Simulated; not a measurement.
**Band-structure calculation of PtS2**

System: PtS2 (R3m, 3 atoms in the cell).
Method: DFT, PBE, plane waves, PAW, no spin polarisation.

The structure was built on a prototype by a generator. The geometry comes from this level: r2scan-rvv10. Figures and captions count atoms from 1; the log counts them from 0 in places.

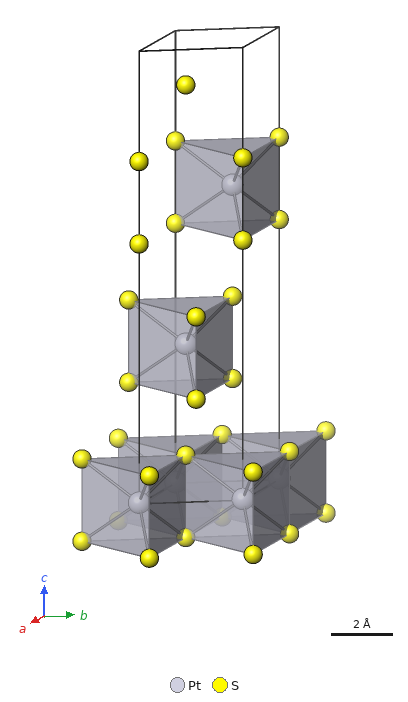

Figure 1. The input geometry (polyhedral view of the cell 3 times as large as that of the calculation, set on its symmetry axes, seen slightly off an axis; polyhedra are completed across the faces of the cell). An atom can appear more than once, as a periodic image.

## Input file
```yaml
crystal:
  lattice:
    - [1.7391390676, 1.0040924088, 5.095871561]
    - [-1.7391390676, 1.0040924088, 5.095871561]
    - [0.0, -2.0081848177, 5.0958715609]
  atoms:
    - { symbol: Pt, position: [-0.0026256713, -0.0026256713, -0.0026256713] }
    - { symbol: S, position: [0.4255983348, 0.4255983348, 0.4255983348] }
    - { symbol: S, position: [0.2436940031, 0.2436940031, 0.2436940031] }
kpoints:
  mp_grid: { grid: [8, 8, 8] }
  band_path:
    path:
      - [[0.0, 0.0, 0.0], [-0.5, -0.5, -0.5], [-0.5, -0.1925499378084, -0.8074500621916]]
      - [[-0.1925499378084, 0.1925499378084, -0.5], [1.186815424427e-16, 1.893605353641e-16, -0.5], [0.0, 0.0, 0.0], [1.361344455151e-16, 0.3462749689042, -0.3462749689042]]
      - [[-0.3462749689042, 2.473643680765e-16, -0.6537250310958], [-0.5, 1.283039671502e-16, -0.5], [0.0, 0.0, 0.0]]
    npoints: 10
hamiltonian:
  xc: pbe
scf:
  occupations: { method: fermi_dirac, width: 0.02 }
  n_extra_bands: 4
output:
  forces: true
  stress: true
  eigenvalues: true
  write_density: true
  write_potential: true
  elf: true
  volumetric_format: npy
```

Run on 2 threads of Arm Neoverse V2, 24 GiB of memory available, shared host.

Launched with:
```bash
dft run input.yaml --threads 2 --pin off --max-ram 2211MiB --backend cpu --events-out ev --progress --plain --runs-dir out
```

## Log
```
basis.fft_grid_basis auto: the FFT boxes are laid along the combinations [[1, -1, 0], [0, 1, 0], [0, -1, 1]] of the cell's own vectors, 3.478, 5.477 and 3.478 Å long. The dense box has 24×40×24 points. Along the cell's own vectors, as sized, it would have 40×40×40, 2.78 times as many. Of the 6 symmetry operations that the crystal satisfies within crystal.symmetry.tolerance (time reversal apart; of a slab, those that keep its plane) the dense box along the cell's own vectors carries 6, and the one as laid loses 4 of those. basis.fft_grid_basis: typed keeps the cell's own vectors: state it where this run's energies or levels are differenced outside the engine with another run's, or held beside a run that keeps those vectors. Those combinations have planes normal to reciprocal vector 3, as the cell's own vectors have. Each planar average written beside output.write_density, output.write_potential has a row for each plane of the box: 24. The volumetric files lie along those combinations, not along the cell's own vectors: a cube or XSF file states them, and fields.json those of NumPy files.
scf.n_extra_bands = 4 over 15 filled bands (N_el = 30.0): the run solves 19 bands
Engine: dft, aarch64-unknown-linux-gnu
Pseudopotentials: kind: paw
Pseudopotential: Pt, paw, valence charge 18, recommended cutoff 420 eV (normal), Pt.paw
Pseudopotential: S, paw, valence charge 6, recommended cutoff 420 eV (normal), S.paw
Functional definition: PBE
  parameter kappa = 0.804
  parameter beta = 0.06672455060314922
  exchange = pbe_x(kappa = kappa, mu = beta*pi^2/3)
  correlation = pbe_c(beta = beta)
Crystal: 3 atoms, lattice volume = 53.392 Å³
Basis set: ecut = 420 eV, 1025 PW (Γ), FFT grids on a1−a2, a2, −a2+a3, exchange–correlation on 48×80×48 points (8 copies of the dense FFT grid, shifted against one another)
Bands: 19, of which v1, the nominal top of the filled ones, is band 15 counted from 1 (14 counted from 0)
Symmetry: 6 space group operations
Space group: R3m (ITA 160), of the structure as read, at distance tolerance 3.8e-5 Å
k-points: 65 of 512 (time reversal used)
Non-local potential: Pt, projectors of the file, l = 0: 3, l = 1: 2, l = 2: 2, l = 3: 1
Non-local potential: S, projectors of the file, l = 0: 2, l = 1: 2, l = 2: 2
PAW form: soft (Blöchl's): semilocal exchange-correlation on the pseudo side does not see the compensation charge
PAW one-centre angular grid: Pt, 590 points (default); XC on 64 Gauss nodes
PAW one-centre angular grid: S, 110 points (default); XC on 64 Gauss nodes
Initial density: superposition of atomic densities (neutral atoms: chi_scale 0, normalization atom), corrected by the library's trained network
Initial wavefunctions: pseudopotential atomic-orbital guess
Functional: x = pbe(κ = 0.804, μ = 0.2195149727645171), c = pbe(β = 0.06672455060314922)
SCF iter   1: F=—  HF=-14326.560186 eV  |F-HF|=—  |Δ(HF+E_count)|=         —  Δρ=1.00e-2  dr2=4.18e-2  ethr=1.77e-3  ⟨swp⟩=5.9  Hψ=6349  notcnv=0
preconditioner: auto → Kerker (q_TF=auto, 2.478 Å⁻¹)  [metal: Δε(μ)=0.036 eV  Ē_g=9.023 eV  σ=0.020 eV  W_gap=0.41  n_scr=16 (ndim 8)  ℏωp=23.8 eV  f_vac=0.007  D(μ)=1.39/eV (n_scr^D=8)]
SCF iter   2: F=—  HF=-14326.554708 eV  |F-HF|=—  |Δ(HF+E_count)|=   5.48e-3  Δρ=5.25e-3  dr2=1.28e-2  ethr=1.39e-4  ⟨swp⟩=2.0  Hψ=1924  notcnv=0
SCF iter   3: F=—  HF=-14326.552584 eV  |F-HF|=—  |Δ(HF+E_count)|=   2.12e-3  Δρ=6.23e-4  dr2=3.13e-4  ethr=4.26e-5  ⟨swp⟩=2.8  Hψ=2169  notcnv=0
SCF iter   4: F=—  HF=-14326.552582 eV  |F-HF|=—  |Δ(HF+E_count)|=   1.85e-6  Δρ=1.44e-4  dr2=2.13e-5  ethr=1.04e-6  ⟨swp⟩=2.2  Hψ=1963  notcnv=0
SCF iter   5: F=—  HF=-14326.552556 eV  |F-HF|=—  |Δ(HF+E_count)|=   2.68e-5  Δρ=4.18e-5  dr2=2.65e-6  ethr=7.11e-8  ⟨swp⟩=2.0  Hψ=1880  notcnv=0
SCF iter   6: F=—  HF=-14326.552556 eV  |F-HF|=—  |Δ(HF+E_count)|=   5.51e-7  Δρ=1.49e-5  dr2=2.13e-7  ethr=8.84e-9  ⟨swp⟩=2.2  Hψ=1800  notcnv=0
SCF iter   7: F=-14326.552556 eV  HF=-14326.552556 eV  |F-HF|=6.62e-9  |Δ(HF+E_count)|=   1.13e-7  Δρ=3.93e-6  dr2=1.14e-8  ethr=3.33e-10  ⟨swp⟩=9.7  Hψ=8795  notcnv=0
SCF 1 converged in 7 iterations: F = -14326.552556 eV  dr2 = 1.14e-8
  greatest PAW one-centre occupation: 1.000 electrons in one spin orbital (limit 2), on the Pt atom at site 0 (counted from 0), in its partial waves of l = 0
```

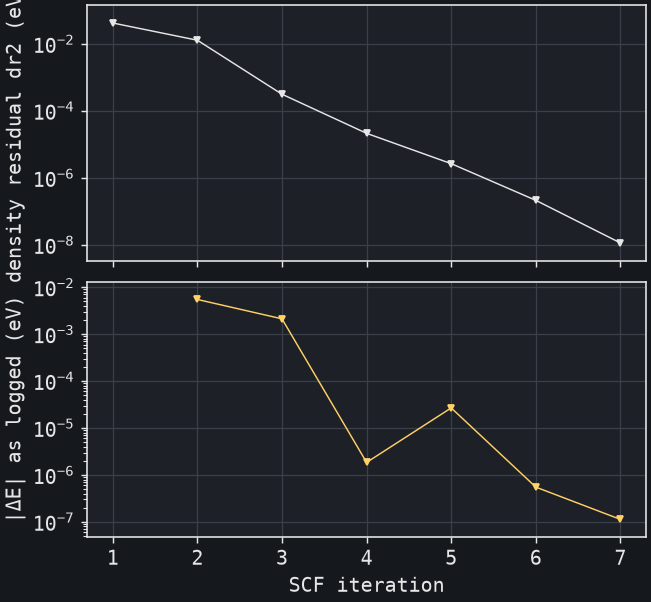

Figure 2. Convergence of the self-consistent field: density residual dr2 and size of the energy change against the SCF iteration. The residual falls at every step.

```
NSCF: frozen V_eff on 73 k-points
SCF converged after 7 iterations
Free energy (F): -14326.552556 eV
Harris-Foulkes:  -14326.552556 eV  (|F-HF|=6.62e-9)
Internal energy: -14326.550685 eV  (E = F + TS)
E sigma→0 (E₀):  -14326.551621 eV
Entropy (-TS):   -0.001871 eV (-0.624 meV/atom)
Fermi energy:    11.786844 eV
--- Per-component energies (eV) ---
  E_band       = -293.449438
  E_kinetic    = 848.691776
  E_local      = -2894.704588  (includes V_loc(G=0)·N_el)
  E_nonlocal   = 257.790319
  E_hartree    = 1134.607897
  E_xc         = -454.661354
  E_vxc        = -476.059816  (∫ρ·V_xc dr)
  E_paw        = -10654.444005  (= ΣΔE_a)
  E_vpaw       = -298.384896  (= ΣTr[D̂ρ^β])
  E_aug_tail   = 0.000210  (compensation charges beyond the density's cutoff)
  E_ewald      = -2563.830941
  E_smearing   = -0.001871  (= −TS)
  E_closure    = 0.000000  (closes the sum)
  Σ components = -14326.552556   (vs F -14326.552556, Δ=0.00e0)
--- Forces (eV/Å), atoms counted from 1 ---
  atom   1  Pt    -0.00000000    -0.00000000     0.07741851
  atom   2  S      0.00000000    -0.00000000     0.10824301
  atom   3  S      0.00000000     0.00000000    -0.18566088
  max |Σ_I F_I| component: 6.34e-7 eV/Å
--- Stress (GPa, compression-positive) ---
        3.667811      -0.000000       0.000000
       -0.000000       3.667811       0.000000
        0.000000       0.000000       2.511598
  P = ⅓ Tr σ = 3.2824 GPa (32.824 kbar)
--- Band table (eV; the first three rows and the last of 65) ---
  k-point 0: bands = ["-87.4165", "-41.8589", "-41.5377", "-41.5377", "-3.9940", "-0.8977", "3.9183", "6.1888", "6.1888", "7.0654", "7.0654", "9.0472", "11.5705", "11.5705", "12.2553", "12.6216", "12.6216", "14.7040", "18.0779"]
  k-point 1: bands = ["-87.4164", "-41.8584", "-41.5417", "-41.5387", "-3.8191", "-0.9085", "4.1213", "5.9856", "6.3303", "6.9286", "7.0411", "8.9172", "10.6443", "11.7010", "11.8843", "12.3766", "12.8566", "15.5687", "18.5899"]
  k-point 2: bands = ["-87.4162", "-41.8572", "-41.5512", "-41.5412", "-3.3530", "-0.9300", "4.4842", "5.6425", "6.3730", "6.9433", "7.0186", "8.4708", "9.7353", "10.9215", "11.5537", "12.1367", "13.2300", "16.5054", "18.0186"]
  k-point 64: bands = ["-87.4165", "-41.8590", "-41.5377", "-41.5377", "-3.2869", "-2.3174", "6.0277", "6.1402", "6.1402", "7.1209", "7.1209", "8.7903", "9.9279", "11.9808", "11.9808", "12.2165", "12.2165", "15.2390", "18.8296"]
```

## File rho_z.tsv
```
# z_ang	rho[e/angstrom^3]
# format = dft-planar-average/11
# lattice	1.739139068	1.004092409	5.095871561
# lattice	-1.739139068	1.004092409	5.095871561
# lattice	0.000000000	-2.008184818	5.095871561
# sites	3
# site	78	0.000000000	0.000000000	-0.040140251
# site	16	0.000000000	-0.000000000	6.506383352
# site	16	0.000000000	-0.000000000	3.725500020
0.000000	1.009180e0
0.228220	1.016583e0
0.456441	9.672198e-1
0.684661	8.736087e-1
0.912882	7.589958e-1
1.141102	6.500492e-1
1.369323	5.659467e-1
1.597543	5.105323e-1
1.825764	4.727098e-1
2.053984	4.389702e-1
2.282204	4.047802e-1
2.510425	3.717183e-1
2.738645	3.413535e-1
2.966866	3.133597e-1
3.195086	2.868815e-1
3.423307	2.641252e-1
3.651527	2.516147e-1
3.879748	2.616604e-1
4.107968	3.104045e-1
4.336188	4.059885e-1
4.564409	5.400903e-1
4.792629	6.911634e-1
5.020850	8.333829e-1
5.249070	9.448006e-1
```

## File v_z.tsv
```
# z_ang	v_es[eV]	v_tot[eV]
# format = dft-planar-average/11
# xc	pbe
# density_cutoff_ev	1680
# datasets	Pt=:simpson_from_first_knot:soft	S=:simpson_from_first_knot:soft
# lattice	1.739139068	1.004092409	5.095871561
# lattice	-1.739139068	1.004092409	5.095871561
# lattice	0.000000000	-2.008184818	5.095871561
# sites	3
# site	78	0.000000000	0.000000000	-0.040140251
# site	16	0.000000000	-0.000000000	6.506383352
# site	16	0.000000000	-0.000000000	3.725500020
0.000000	2.455619e0	-9.532110e0
0.228220	1.545918e0	-1.083247e1
0.456441	1.025896e0	-1.164974e1
0.684661	9.801702e-1	-1.192271e1
0.912882	1.256310e0	-1.178096e1
1.141102	1.652028e0	-1.137900e1
1.369323	2.094947e0	-1.079211e1
1.597543	2.592786e0	-1.006680e1
1.825764	3.165226e0	-9.213834e0
2.053984	3.922257e0	-8.124467e0
2.282204	4.982963e0	-6.686843e0
2.510425	6.268130e0	-4.959852e0
2.738645	7.565752e0	-3.132879e0
2.966866	8.731914e0	-1.413146e0
3.195086	9.792981e0	1.218410e-1
3.423307	1.077146e1	1.448809e0
3.651527	1.144572e1	2.339306e0
3.879748	1.145339e1	2.406549e0
4.107968	1.067981e1	1.508907e0
4.336188	9.364212e0	-1.032326e-1
4.564409	7.820180e0	-2.074001e0
4.792629	6.267610e0	-4.136495e0
5.020850	4.844164e0	-6.108796e0
5.249070	3.581014e0	-7.917107e0
```

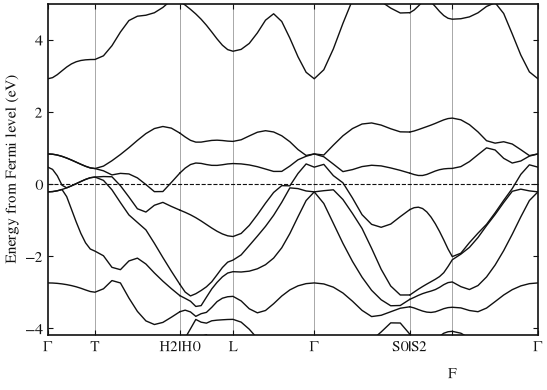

Figure 3. Band structure along Γ–T–H2|H0–L–Γ–S0|S2–F–Γ, with energies from the Fermi level. Bands cross the Fermi level: a metal at this level of theory.

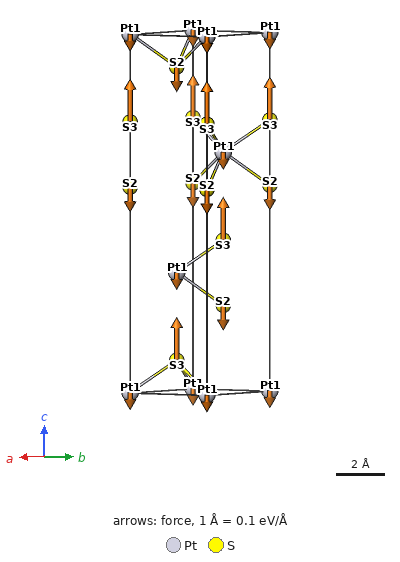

Figure 4. Forces on the atoms as orange arrows (ball-and-stick view of the cell 3 times as large as that of the calculation, set on its symmetry axes, seen at an oblique angle; atoms are numbered from 1 in the order of the input). The largest act on S3 (0.19 eV/Å); S2 (0.11 eV/Å); Pt1 (0.08 eV/Å). The geometry is not a stationary point of this energy.

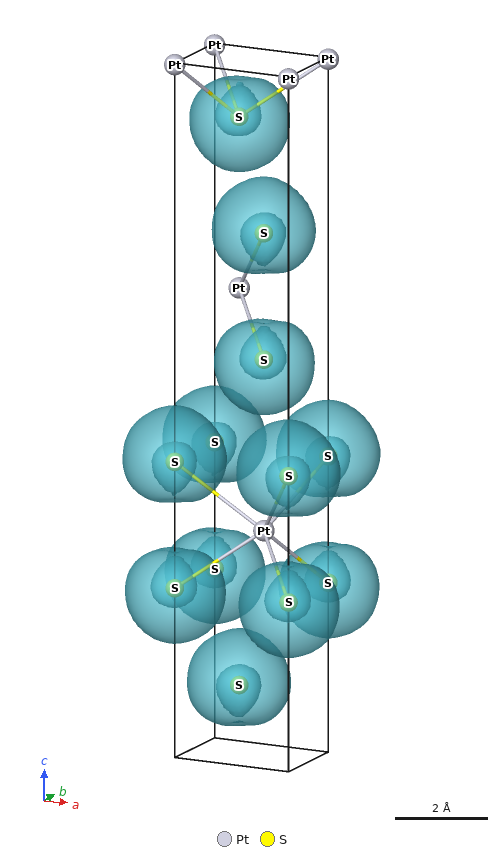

Figure 5. Isosurface of the electron localisation function at 0.65 (cyan), seen slightly off an axis. Only the valence region is drawn (cores and ρ < 0.01 e/Å³ removed). Sticks mark near contacts. The outline is the cell set on symmetry axes. Profiles from the grid: Pt–S (2.41 Å): the ELF is about 0.40 at the midpoint. Pt–S (2.48 Å): the ELF is about 0.40 at the midpoint. The fields are those of the smooth PAW valence density.

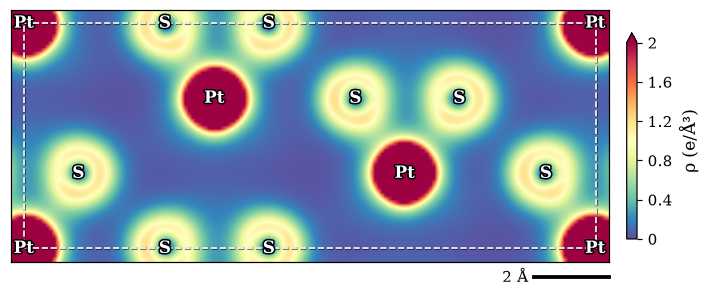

Figure 6. Valence electron density on the (110) plane of the conventional cell. Pt–S (2.41 Å): ρ at the midpoint is about 0.64 e/Å³. Pt–S (2.48 Å): ρ at the midpoint is about 0.55 e/Å³. Away from the nuclei the density in this plane falls to 0.02 e/Å³ at its lowest.

## Summary

| quantity | value |
| --- | --- |
| outcome | converged |
| space group (tolerance 0.01 Å) | R3m (160) |
| electrons treated | 30 |
| free energy | −14326.5526 eV |
| Fermi energy | 11.787 eV |
| band gap | none (metallic) |
| pressure | 3.28 GPa |
| largest force (length of the vector) | 0.186 eV/Å |
| wall time | 5.1 s (CPU time 9.9 s) |
| peak memory | 0.37 GiB |

## Notes

Spin–orbit coupling is left out, which matters for Pt.
